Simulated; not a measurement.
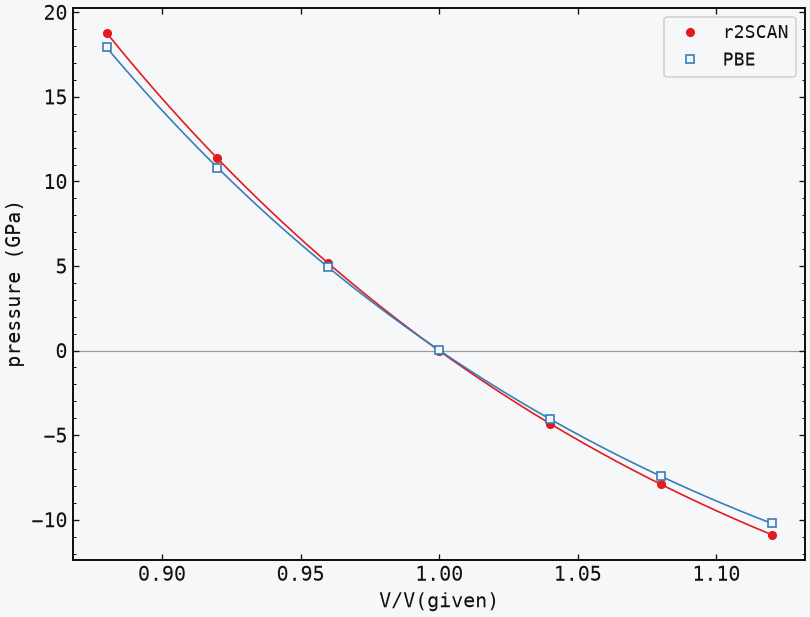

Pressure against V/V(given), with one curve for each functional, for Ti (space group P6/mmm).

Settings that differ: r2SCAN: wave cutoff 500 eV; PBE: wave cutoff 420 eV; V(given) differs: r2SCAN 17.02 Å³/atom, PBE 17.16 Å³/atom.

The fitted equilibrium volumes, smallest first, are r2SCAN 17.00, PBE 17.13 Å³/atom. The fitted bulk moduli, smallest first, are PBE 112, r2SCAN 119 GPa. For r2SCAN, the pressure falls from 18.79 GPa at V/V(given) 0.88 to −10.89 GPa at 1.12, and changes sign near 1.00. For PBE, the pressure falls from 17.92 GPa at V/V(given) 0.88 to −10.22 GPa at 1.12, and changes sign near 1.00.

Computed with an electronic-structure code: plane-wave DFT, scalar-relativistic PAW made under PBE with cores redone for the functional, no dispersion; the given relaxed cell is scaled uniformly, energy at zero smearing counts from the unscaled cell, pressure at the given Fermi-Dirac smearing is positive in compression. All runs: no spin polarisation.

```tsv
setting	value
smearing width	0.1 eV
k mesh	9×9×13
```

Wall-clock times with 3 atoms in the input: PBE equation of state (7 runs), 5 to 8.5 s each; r2SCAN equation of state (7 runs), 14 to 31 s each. They ran on one thread of Intel Xeon Platinum 8259CL (Skylake/Cascade Lake). Each time covers all that its run computed. The hosts were shared, so the times are rough. The program was a development build.
